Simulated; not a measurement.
## Run report: KTaO3, geometry relaxation (part 3 of 3)

KTaO3 (P6/mmm, 5 atoms in the cell); DFT PBE, scalar-relativistic, plane waves, PAW, spin-polarised; cutoff 420 eV, 12×12×8 k-mesh, Gaussian smearing of 0.1 eV, collinear spins. The structure was made by a generator, so it may or may not be a known phase.

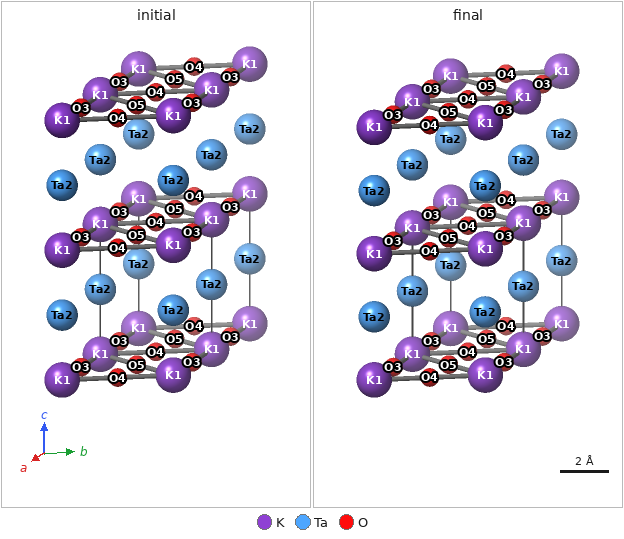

**Figure 1.** Before (left) and after (right) the relaxation, at one scale (ball-and-stick view of the cell of the calculation, repeated 2 × 1 × 2, seen slightly off an axis). The energy falls by 2.0 meV per atom in 4 geometry steps. All forces vanish by symmetry, so only the cell relaxes. Pressure: −0.32 GPa at the start and −0.03 GPa at the end. The basis was re-selected once at an unchanged geometry, which shifts the energy a little without any move. The atoms keep their places relative to the cell (all moves are under 0.005 Å). The drawn cell changes as follows: a = b 4.753 → 4.747 Å (−0.1 %), c 5.628 → 5.475 Å (−2.7 %); the volume changes by −3.0 %. The space group stays P6/mmm (No. 191). The energy change given includes the shifts at the re-selections in mid-walk, which come without any move. A last SCF at the same geometry on a re-selected plane-wave basis shifts the energy by +0.2 meV per atom. (Atoms are counted from 1 in the order of the input.)

```
basis re-selected at this cell: Δ(F+E_penalty+E_count) = +1.109e-3 eV, ΔP = -0.010 GPa vs the last step (what re-selecting the basis moved, of the pressure what is left beyond the Pulay correction that the steps carried, after the strain that the cell walked since its last selection, with what the two solves' SCF thresholds leave and, on support functions, any second-order correction that the steps lacked; it is no measure of the basis error at this ecutwfc). This SCF's stress stands 3.12e-2 GPa from its target on what of the cell is left free (relax.cell.stress_tol is 5.00e-2 GPa) and its largest allowed force component is 9.25e-30 eV/Å (relax.f_tol is 1.00e-2 eV/Å): within both
SCF converged after 10 iterations
Magnetization: 2.3319 μB (21.1660 up, 18.8340 down)
Absolute magnetization: 5.1091 μB (∫|ρ↑−ρ↓|, with the PAW one-centre terms)
Spin contamination: 1.1922 ħ² per cell (⟨S²⟩ above its minimum at these occupations)
Per-site moments (μB) at R_I (Å): [(0.04673852515495042, 0.9790391972608469), (2.1428983223150846, 1.1291727372347915), (-0.4462199429017954, 0.9790391972608469), (-0.446219942901795, 0.9790391972608469), (-0.44621994290179506, 0.9790391972608469)]
Free energy (F): -13153.572301 eV
Harris-Foulkes:  -13153.572301 eV  (|F-HF|=3.64e-12)
Internal energy: -13153.538754 eV  (E = F + TS)
E sigma→0 (E₀):  -13153.555527 eV
Entropy (-TS):   -0.033547 eV (-6.709 meV/atom)
Fermi energy:    3.829446 eV
--- Per-component energies (eV) ---
  E_band       = -443.382057
  E_kinetic    = 1125.816674
  E_local      = -3105.946417  (includes V_loc(G=0)·N_el)
  E_nonlocal   = 174.221586
  E_hartree    = 1121.151099
  E_xc         = -564.990994
  E_vxc        = -637.989332  (∫ρ·V_xc dr)
  E_paw        = -9647.139596  (= ΣΔE_a)
  E_vpaw       = -241.793631  (= ΣTr[D̂ρ^β])
  E_aug_tail   = 0.006886  (compensation charges beyond the density's cutoff)
  E_ewald      = -2256.657991
  E_smearing   = -0.033547  (= −TS)
  E_closure    = 0.000000  (closes the sum)
  Σ components = -13153.572301   (vs F -13153.572301, Δ=0.00e0)
--- Forces (eV/Å), atoms counted from 1 ---
  atom   1  K      0.00000000    -0.00000000     0.00000000
  atom   2  Ta     0.00000000     0.00000000     0.00000000
  atom   3  O     -0.00000000     0.00000000     0.00000000
  atom   4  O      0.00000000    -0.00000000     0.00000000
  atom   5  O     -0.00000000    -0.00000000     0.00000000
  max |Σ_I F_I| component: 5.08e-30 eV/Å
--- Stress (GPa, compression-positive) ---
       -0.031213       0.000000       0.000000
       -0.000000      -0.031213       0.000000
        0.000000       0.000000      -0.019690
  P = ⅓ Tr σ = -0.0274 GPa (-0.274 kbar)
--- Band table (eV; the first three rows and the last of 190) ---
  k-point 0 ↑: bands = ["-65.4694", "-32.2054", "-32.1217", "-32.1217", "-24.0311", "-12.9571", "-11.2799", "-11.2799", "-8.2969", "-7.7336", "-7.7336", "0.0166", "1.3550", "1.7862", "2.6486", "2.6486", "2.9847", "3.3760", "3.3760", "3.4786", "3.4786", "3.5306", "3.5306", "4.6811", "5.4302", "5.4302", "10.4576", "10.8165"]
  k-point 1 ↑: bands = ["-65.4694", "-32.2063", "-32.1217", "-32.1217", "-24.0257", "-12.9568", "-11.2798", "-11.2798", "-8.3488", "-7.7361", "-7.7361", "0.0175", "1.1211", "2.1386", "2.6378", "2.6378", "3.1507", "3.2932", "3.2932", "3.4390", "3.4390", "3.7253", "3.7253", "4.6811", "5.4307", "5.4307", "10.0995", "10.5336"]
  k-point 2 ↑: bands = ["-65.4694", "-32.2087", "-32.1217", "-32.1217", "-24.0127", "-12.9558", "-11.2795", "-11.2795", "-8.4707", "-7.7424", "-7.7424", "0.0192", "0.8459", "2.6166", "2.6166", "2.6945", "3.1219", "3.1219", "3.5927", "3.5927", "3.6394", "3.9177", "3.9177", "4.6810", "5.4321", "5.4321", "9.2077", "9.9725"]
  k-point 94 ↓: bands = ["-64.3710", "-30.6348", "-30.6067", "-30.6067", "-23.9130", "-13.2676", "-13.2676", "-12.0146", "-8.3774", "-6.9030", "-6.9030", "1.2548", "1.2785", "1.2785", "1.6144", "1.6144", "2.6479", "2.9485", "2.9485", "4.0908", "5.7070", "5.7070", "5.7446", "5.7488", "5.7488", "6.8672", "8.7992", "8.7992"]
--- Relaxed structure (5 steps of the walk, 5 accepted, 2 SCFs on fresh bases) ---
  F+E_penalty+E_count = -13153.57230061 eV   max|allowed force component| = 9.249e-30 eV/Å   (the final SCF, on the basis selected at the relaxed cell)
  cell:  # Å, volume = 106.8340 Å³
    - [4.746856713991986, 2.8832089307884472e-11, 0.0]
    - [-2.373428357020962, 4.110898502427367, 0.0]
    - [0.0, 0.0, 5.47477690780505]
  atoms:
    - { symbol: K, position: [1.0250164258087716e-38, -1.325162066852817e-37, 0.0] }
    - { symbol: Ta, position: [-1.668883898772121e-36, -2.356351399321854e-36, 0.5] }
    - { symbol: O, position: [0.5, 4.0389678347315804e-28, 0.0] }
    - { symbol: O, position: [-5.551115123125783e-17, 0.5, 0.0] }
    - { symbol: O, position: [0.5, 0.5, 0.0] }
--- Löwdin populations: 5 sites ---
  site symbol       q [e]    m [muB]
     0      K      8.2116     0.0737
     1     Ta     12.1980     3.5896
     2      O      6.4529    -0.4714
     3      O      6.4529    -0.4714
     4      O      6.4529    -0.4714
  spilling = 0.005790 (of n_electrons = 40.000000)
```

**File populations.tsv**
```
# site	symbol	l	j	q_up	q_dn
# orbitals = lowdin
# n_electrons = 40.000000
# spilling = 0.005790
0	K	0_3S	-	0.992799	0.985165
0	K	0_4S	-	0.198998	0.140447
0	K	1_3P	-	2.950881	2.943341
1	Ta	0_5S	-	0.985298	0.984501
1	Ta	0_6S	-	0.676334	0.165881
1	Ta	1_5P	-	2.996875	2.996743
1	Ta	2_5D	-	3.235271	0.157083
2	O	0_2S	-	0.976276	0.976141
2	O	1_2P	-	2.014477	2.486029
3	O	0_2S	-	0.976276	0.976141
3	O	1_2P	-	2.014477	2.486029
4	O	0_2S	-	0.976276	0.976141
4	O	1_2P	-	2.014477	2.486029
```

**Trajectory as extended XYZ (Å, eV, eV/Å), 7 frames, from step=1 to step=7**
```
5
Lattice="4.7527 0.0000 0.0000 -2.3763 4.1159 0.0000 0.0000 0.0000 5.6283" Properties=species:S:1:pos:R:3:forces:R:3 step=1 energy=-13153.56345 pressure_GPa=-0.32
K     0.0000    0.0000    0.0000    0.0000   0.0000   0.0000
Ta    0.0000    0.0000    2.8142    0.0000   0.0000   0.0000
O     2.3763    0.0000    0.0000    0.0000   0.0000   0.0000
O    -1.1882    2.0580    0.0000    0.0000   0.0000   0.0000
O     1.1882    2.0580    0.0000    0.0000   0.0000   0.0000
5
Lattice="4.7516 0.0000 0.0000 -2.3758 4.1150 0.0000 0.0000 0.0000 5.5858" Properties=species:S:1:pos:R:3:forces:R:3 step=2 energy=-13153.56930 pressure_GPa=-0.22
K     0.0000    0.0000    0.0000    0.0000   0.0000   0.0000
Ta    0.0000    0.0000    2.7929    0.0000   0.0000   0.0000
O     2.3758    0.0000    0.0000    0.0000   0.0000   0.0000
O    -1.1879    2.0575    0.0000    0.0000   0.0000   0.0000
O     1.1879    2.0575    0.0000    0.0000   0.0000   0.0000
5
Lattice="4.7488 0.0000 0.0000 -2.3744 4.1126 0.0000 0.0000 0.0000 5.4866" Properties=species:S:1:pos:R:3:forces:R:3 step=3 energy=-13153.57738 pressure_GPa=0.01
K     0.0000    0.0000    0.0000    0.0000   0.0000   0.0000
Ta    0.0000    0.0000    2.7433    0.0000   0.0000   0.0000
O     2.3744    0.0000    0.0000    0.0000   0.0000   0.0000
O    -1.1872    2.0563    0.0000    0.0000   0.0000   0.0000
O     1.1872    2.0563    0.0000    0.0000   0.0000   0.0000
5
Lattice="4.7487 0.0000 0.0000 -2.3744 4.1125 0.0000 0.0000 0.0000 5.4963" Properties=species:S:1:pos:R:3:forces:R:3 step=4 energy=-13153.57699 pressure_GPa=-0.00
K     0.0000    0.0000    0.0000    0.0000   0.0000   0.0000
Ta    0.0000    0.0000    2.7482    0.0000   0.0000   0.0000
O     2.3744    0.0000    0.0000    0.0000   0.0000   0.0000
O    -1.1872    2.0562    0.0000    0.0000   0.0000   0.0000
O     1.1872    2.0562    0.0000    0.0000   0.0000   0.0000
5
Lattice="4.7487 0.0000 0.0000 -2.3744 4.1125 0.0000 0.0000 0.0000 5.4963" Properties=species:S:1:pos:R:3:forces:R:3 step=5 energy=-13153.57207 pressure_GPa=-0.09
K     0.0000    0.0000    0.0000    0.0000   0.0000   0.0000
Ta    0.0000    0.0000    2.7482    0.0000   0.0000   0.0000
O     2.3744    0.0000    0.0000    0.0000   0.0000   0.0000
O    -1.1872    2.0562    0.0000    0.0000   0.0000   0.0000
O     1.1872    2.0562    0.0000    0.0000   0.0000   0.0000
5
Lattice="4.7469 0.0000 0.0000 -2.3734 4.1109 0.0000 0.0000 0.0000 5.4748" Properties=species:S:1:pos:R:3:forces:R:3 step=6 energy=-13153.57341 pressure_GPa=-0.02
K     0.0000    0.0000    0.0000    0.0000   0.0000   0.0000
Ta    0.0000    0.0000    2.7374    0.0000   0.0000   0.0000
O     2.3734    0.0000    0.0000    0.0000   0.0000   0.0000
O    -1.1867    2.0554    0.0000    0.0000   0.0000   0.0000
O     1.1867    2.0554    0.0000    0.0000   0.0000   0.0000
5
Lattice="4.7469 0.0000 0.0000 -2.3734 4.1109 0.0000 0.0000 0.0000 5.4748" Properties=species:S:1:pos:R:3:forces:R:3 step=7 energy=-13153.57230 pressure_GPa=-0.03
K     0.0000    0.0000    0.0000    0.0000   0.0000   0.0000
Ta    0.0000    0.0000    2.7374    0.0000   0.0000   0.0000
O     2.3734    0.0000    0.0000    0.0000   0.0000   0.0000
O    -1.1867    2.0554    0.0000    0.0000   0.0000   0.0000
O     1.1867    2.0554    0.0000    0.0000   0.0000   0.0000
```

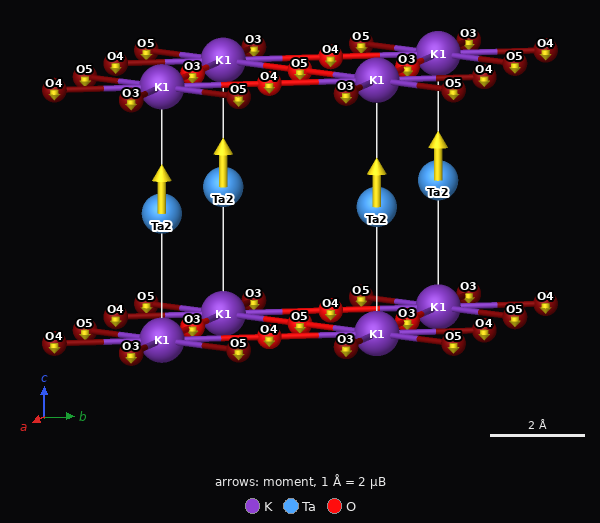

**Figure 2.** Magnetic moments of the sites as yellow arrows (ball-and-stick view of the cell of the calculation, seen slightly off an axis; neighbours outside the cell are drawn fainter; atoms are numbered from 1 in the order of the input); small moments hardly show. The run is collinear, so the axis drawn is arbitrary. Site moments: Ta2 (2.14 μB); all 3 O atoms (−0.45 μB). They are counted near the atoms and needn't add up to the moment of the cell.

The run was set up as follows.

**The input**
```yaml
crystal:
  lattice:
    - [4.7526835629, 0.0, 0.0]
    - [-2.3763417815, 4.1159447016, 0.0]
    - [0.0, 0.0, 5.6283003879]
  atoms:
    - { symbol: K, position: [0.0, 0.0, 0.0] }
    - { symbol: Ta, position: [0.0, 0.0, 0.5], spin: 2.48 }
    - { symbol: O, position: [0.5, 0.0, 0.0], spin: -0.56 }
    - { symbol: O, position: [0.0, 0.5, 0.0], spin: -0.56 }
    - { symbol: O, position: [0.5, 0.5, 0.0], spin: -0.56 }
basis:
  ecutwfc: 420
kpoints:
  mp_grid: { grid: [12, 12, 8] }
hamiltonian:
  xc: pbe
scf:
  occupations: { method: gaussian, width: 0.1 }
output:
  forces: true
  stress: true
  eigenvalues: true
  populations: true
magnetization:
  spin_polarized: true
relax:
  adjacent_minimum: "off"
  f_tol: 0.01
  max_steps: 80
  cell: { stress_tol: 0.05 }
```

Launched with:
```bash
dft run input.yaml --threads 1 --pin off --max-ram 2560MiB --backend cpu --events-out ev --progress --plain --runs-dir out
```

**Summary**

| quantity | value |
| --- | --- |
| outcome | converged |
| space group (tolerance 0.01 Å) | P6/mmm (191) |
| electrons treated | 40 |
| free energy | −13153.5723 eV |
| Fermi energy | 3.829 eV |
| gap on the k-point mesh | none (metallic) |
| net moment of the cell | 2.33 μB |
| integrated absolute moment | 5.11 μB |
| pressure | −0.03 GPa |
| final volume | 106.83 Å³ |
| largest force (length of the vector) at the end | under 0.001 eV/Å |
| final cell | a = 4.747 Å, b = 4.747 Å, c = 5.475 Å, α = 90.00°, β = 90.00°, γ = 120.00° |
| hardware | 1 thread of Intel Xeon @ 2.50GHz (Skylake/Cascade Lake), 189 GiB of memory available, shared host |
| wall time | 8.9 min |
| peak memory | 0.73 GiB |

**Remarks**

Spin–orbit coupling is left out, which matters for Ta.
